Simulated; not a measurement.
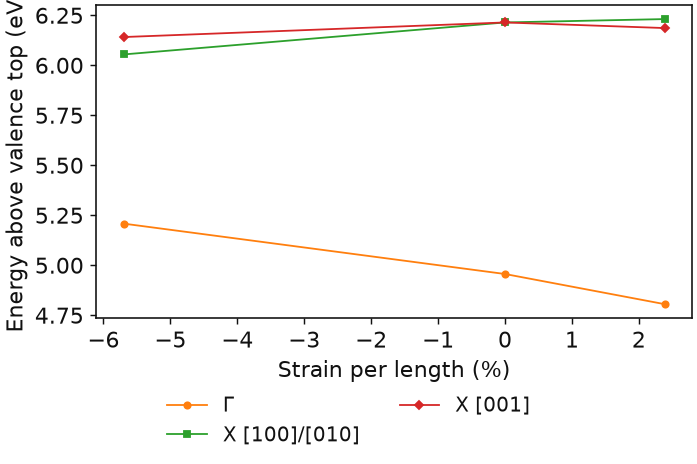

Lowest conduction level at each named k point, counted from the valence-band top at Γ.

System: rocksalt RbCl, space group Fm-3m (No. 225), 2 atoms in the primitive cell, relaxed with r2SCAN; unstrained, cubic a = 6.612 Å. The cell is strained biaxially in the xy plane; the length along z is relaxed again with r2SCAN. Points keep the names of the unstrained cell; those that the strain makes unlike carry their directions on the cubic axes x, y, z. PBE, built-in PAW set, no spin polarisation, no spin-orbit coupling, 6×6×6 k mesh, 420 eV cutoff.

How does the strain split the X points of the conduction band?

Answer. Unstrained, the X points are equivalent. At −5.7 % the lowest conduction level is 6.06 eV at X [100]/[010] and 6.14 eV at X [001] above the valence top, a splitting of 0.09 eV, or 15 meV for each 1 % of strain on average.

Which of these conduction levels is lowest, and does that change?

Answer. The lowest is the one at Γ, over the whole range, so among these points the gap stays direct.

The values:
| strain | Γ (eV) | X [100]/[010] (eV) | X [001] (eV) |
| --- | --- | --- | --- |
| −5.7 % | 5.21 | 6.06 | 6.14 |
| 0 % | 4.96 | 6.22 | 6.22 |
| +2.39 % | 4.81 | 6.23 | 6.19 |

The strain splits the threefold valence top at Γ, and levels count from its highest part. LDA, GGA and most meta-GGA functionals understate gaps.

Run times: 3 timed runs behind this (PBE single point; inputs of 2 atoms) needed 0.65 to 0.85 s of wall time each, on 2 to 4 threads of AMD EPYC 7R13 (Zen 3), where recorded. Launch command of the longest: `dft run input.yaml --threads 2 --pin off --max-ram 2211MiB --backend cpu --events-out ev --progress --plain --runs-dir out`. Some hosts were shared with other jobs. The program was a development build.
